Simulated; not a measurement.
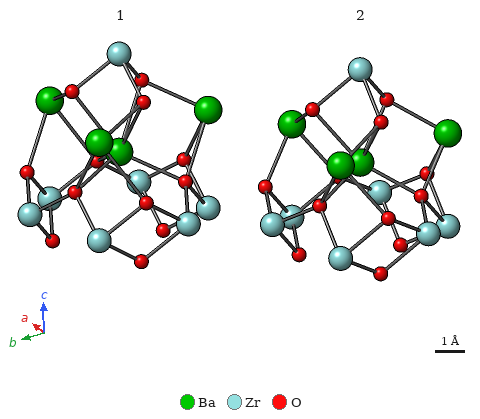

Two geometries of solid BaZrO₃ (built on the NaNbO3-148 type type), drawn at one scale. One is the start of a relaxation, the other its converged end. Style: ball-and-stick. Shown: the atoms within 4.2 Å of the atom that moves most (axes of the conventional cell (3 times the calculation's cell)), from a free direction. Lengths and directions refer to the drawn axes.

Method: DFT, PBEsol, plane waves, PAW. (plane-wave cutoff 420 eV; k-point mesh 4 × 4 × 4; occupations fermi dirac; smearing width 0.03 eV; no spin polarisation; cell and atoms relaxed; force threshold 0.01 eV/Å; at most 120 steps)

Which one is relaxed?

Structure 1 is the relaxed one. After 8 accepted moves (10 points after the start) the energy has fallen by 1.118 eV per cell of the calculation. The largest force component goes from 1.2 to 0.0022 eV/Å. Pressure: 10.28 GPa at the start and 0.01 GPa at the end. The SCF was repeated twice at an unchanged geometry on a basis and grid sized afresh for the cell, which shifted the energy by 44.4 meV per cell of the calculation at most. The largest moves relative to the cell, 0.22 Å, are those of Ba atoms. By element the largest moves are Ba 0.22 Å, O 0.16 Å, Zr 0.16 Å. The volume changes by +7.1 %, with a = b 5.644 → 5.732 Å (+1.6 %), c 16.247 → 16.858 Å (+3.8 %). Some distances before and after: Ba–O 2.550 → 2.779 Å, Ba–Zr 3.414 → 3.601 Å, Ba–Ba 3.352 → 3.539 Å, Ba–O 2.467 → 2.582 Å. Among the angles between lasting bonds that change: O–Ba–O 157.9° → 147.6°, O–Zr–O 98.7° → 107.4°, O–Ba–O 70.0° → 62.4°. The space group stays R-3 (No. 148).

Cost: the PBEsol relaxation behind this (10 atoms in its input) took 45 s (wall time) on 4 threads of AMD EPYC (Zen 3), with a peak memory of 0.65 GiB. Command: `dft run input.yaml --threads 4 --pin off --max-ram 4608MiB --backend cpu --events-out ev --progress --plain --runs-dir out`. The host was shared, and the program was a development build.
